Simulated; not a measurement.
GaPS₄

The calculation's input:

```
crystal:
  lattice:
    - [6.6840297808, 0.0, 0.0]
    - [0.0, 6.6840297808, 0.0]
    - [0.0, 0.0, 10.8917299706]
  atoms:
    - { symbol: Ga, position: [0.5, 0.0, 0.0] }
    - { symbol: Ga, position: [0.0, 0.5, 0.5] }
    - { symbol: P, position: [0.0, 0.0, 0.25] }
    - { symbol: P, position: [0.0, 0.0, 0.75] }
    - { symbol: S, position: [0.2918277751, 0.0, 0.1787338948] }
    - { symbol: S, position: [0.7081722249, 0.0, 0.1787338948] }
    - { symbol: S, position: [0.2918277751, 0.0, 0.8212661052] }
    - { symbol: S, position: [0.7081722249, 0.0, 0.8212661052] }
    - { symbol: S, position: [0.0, 0.2918277751, 0.3212661052] }
    - { symbol: S, position: [0.0, 0.7081722249, 0.3212661052] }
    - { symbol: S, position: [0.0, 0.2918277751, 0.6787338948] }
    - { symbol: S, position: [0.0, 0.7081722249, 0.6787338948] }
basis:
  ecutwfc: 420
kpoints:
  mp_grid: { grid: [6, 6, 4] }
  band_path:
    path:
      - [[0.0, 0.0, 0.0], [0.0, 0.5, 0.0], [0.5, 0.5, 0.0], [0.0, 0.0, 0.0], [0.0, 0.0, 0.5], [0.0, 0.5, 0.5], [0.5, 0.5, 0.5], [0.0, 0.0, 0.5]]
      - [[0.0, 0.5, 0.0], [0.0, 0.5, 0.5]]
      - [[0.5, 0.5, 0.0], [0.5, 0.5, 0.5]]
    npoints: 10
hamiltonian:
  xc: pbe
scf:
  occupations: { method: gaussian, width: 0.1 }
  n_extra_bands: 30
output:
  forces: true
  stress: true
  eigenvalues: true
  populations: true
  dos: { projected: true, de: 0.02, nscf_kmesh: { grid: [8, 8, 5] } }
  bader: false
  write_density: true
  write_potential: true
  elf: true
  volumetric_format: npy
```

Run with:

```sh
dft run input.yaml --threads 1 --pin off --max-ram 2560MiB --backend cpu --events-out ev --progress --plain --runs-dir out
```

Below, planes, directions and counts refer to the conventional cell (a = 6.68 Å, b = 6.68 Å, c = 10.89 Å, α = 90.00°, β = 90.00°, γ = 90.00°).

Space group P4₂/mmc; a structure generated by program, which may or may not match a known phase.

Theory: DFT PBE, scalar-relativistic, plane waves, PAW.

Question: What can the converged valence pseudo-density and electron localisation function tell about the bonding?

Answer: P–S (2.10 Å): the density is about 0.89 e/Å³ at the midpoint; the ELF peaks at about 0.85 between the atoms.
Ga–S (2.39 Å): ρ is about 0.46 e/Å³ halfway; the ELF peaks at about 0.85 in the valence shell of S, 0.8 Å from its nucleus, and is about 0.55 at the midpoint.

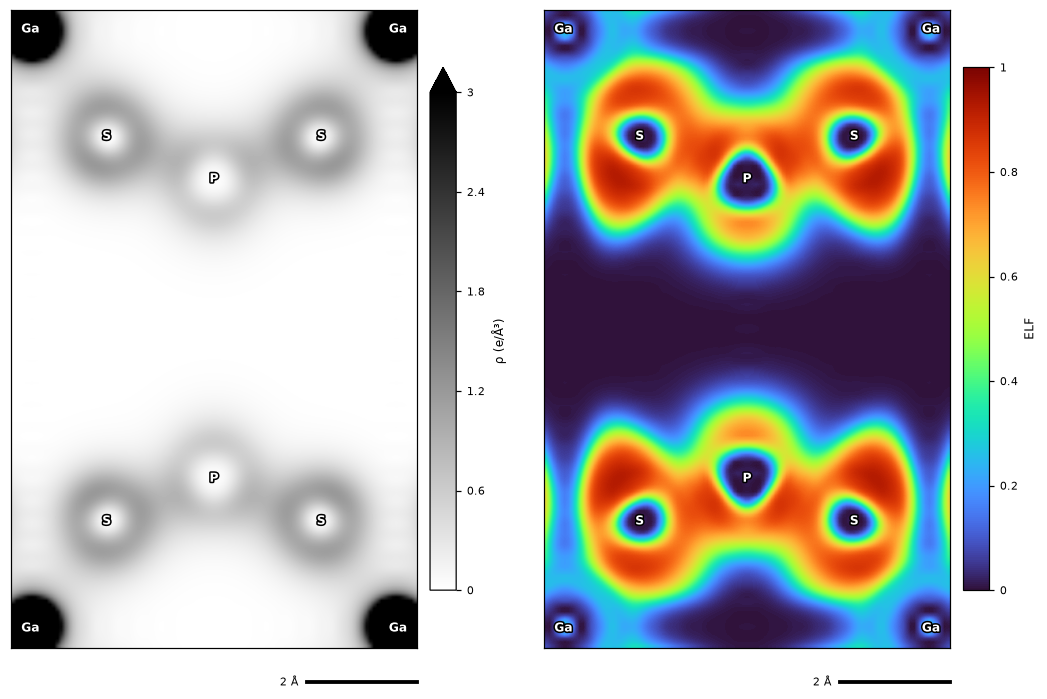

Computed valence pseudo-density and electron localisation function on the (100) plane of the conventional cell, in this order. 

Core electrons are frozen (PAW), and the valence fields are smoothed inside the atomic spheres.

Run time: the PBE single point behind this (12 atoms in its input) took 4.3 min (wall time) on one thread of Intel Xeon, with a peak memory of 1.9 GiB. The host was shared, and the program was a development build.
